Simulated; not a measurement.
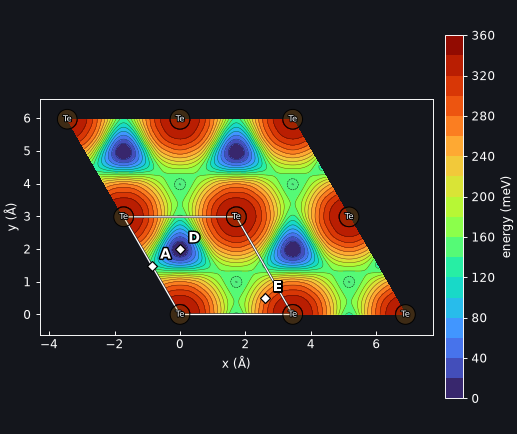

Br on a two-dimensional sheet of Te₂Mo of the 1T type (3 atoms of substrate and one adsorbate in a 1 × 1 cell). 
- Br is moved over the surface cell; relaxed at each place: the height of the adsorbate's atoms; substrate rigid; the origin of the map has the adsorbate above Te2.
- Places are given modulo a cell vector. The map is drawn in real space over the plane of the surface.
- The grid has 6 × 6 points; 10 points were computed and 26 follow by symmetry.
- All energies are given in meV relative to the lowest grid point.
- With one adsorbate in each 1 × 1 cell, its nearest image is 3.4 Å away, so neighbouring adsorbates interact.
- Computed with DFT PBE+D3(BJ), scalar-relativistic, plane waves, PAW. Settings: cutoff 420 eV, k-mesh 9×9×1, gaussian smearing 0.1 eV, spin-polarised.

Drawn: filled contours, labelled circles for the atoms of the top layer and small ones for the second layer, the outline of one cell of the 2 × 2 shown, lettered points. Between grid points the surface is interpolated.

> Is D the lowest point of the computed grid?

Yes. D, at a threefold hollow over a third-layer Te atom, (2/6, 4/6) of the cell vectors, has the lowest energy of the grid.

> Rank the lettered points by energy, lowest first.

D (0 meV), A (134 meV), E (272 meV).

PAW datasets: the set soft_1.

Time and hardware: the run behind this (4 atoms in its input) took 27 min on 2 threads of Arm Neoverse N1. Command: `dft run input.yaml --threads 2 --pin off --max-ram 6144MiB --backend cpu --events-out ev --progress --plain --runs-dir out`. The host was shared, and the program was a development build.
